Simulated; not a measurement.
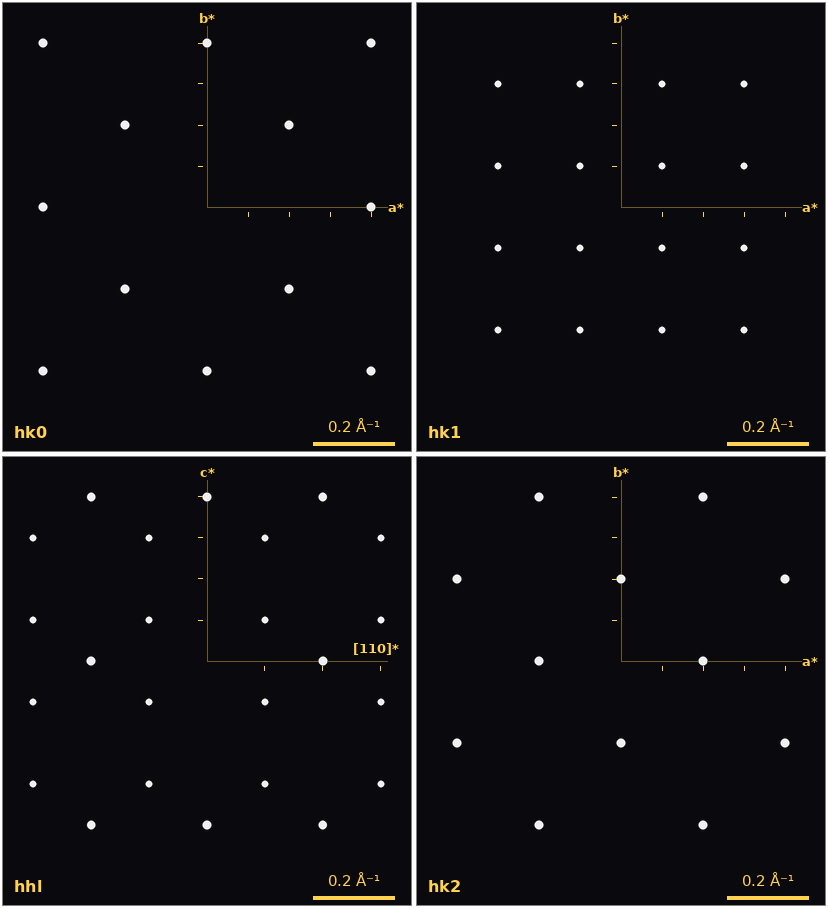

Four undistorted layers of reciprocal space, calculated for a single crystal (neutrons, kinematic |F|², B = 0.5 Å²). Tick marks count the reciprocal lattice steps of the conventional cell along each axis.

The compound is Ba. Structure: the input geometry of an electronic-structure calculation (not necessarily at equilibrium); the starting structure was generated, so it need not be a known form of this composition.

**Read the reciprocal cell and give the direct cell.**

a* = 0.101, b* = 0.101, c* = 0.101 Å⁻¹; the cell is cubic with a = 9.88 Å.

**Which reflection conditions do the layers show?**

Reflections are present only under these conditions. hkl: h + k = 2n, h + l = 2n; hk0: h = 2n, h + k = 4n; hhl: h + l = 2n; h00: h = 4n. The lattice is face-centred (F). Further gaps, such as 2 2 2, 4 4 2, come from atoms on special positions, not from the group's general conditions.

**Which space groups fit?**

The intensities have Laue symmetry m-3m (the hk0 layer shows 4mm, hk1 shows 4mm). With these conditions only Fd-3m (No. 227) fits.

The run behind this (2 atoms in its input) took 2.7 s of wall time on 2 threads of AMD EPYC 9R14 (Zen 4). The host was shared, and the program was a development build.
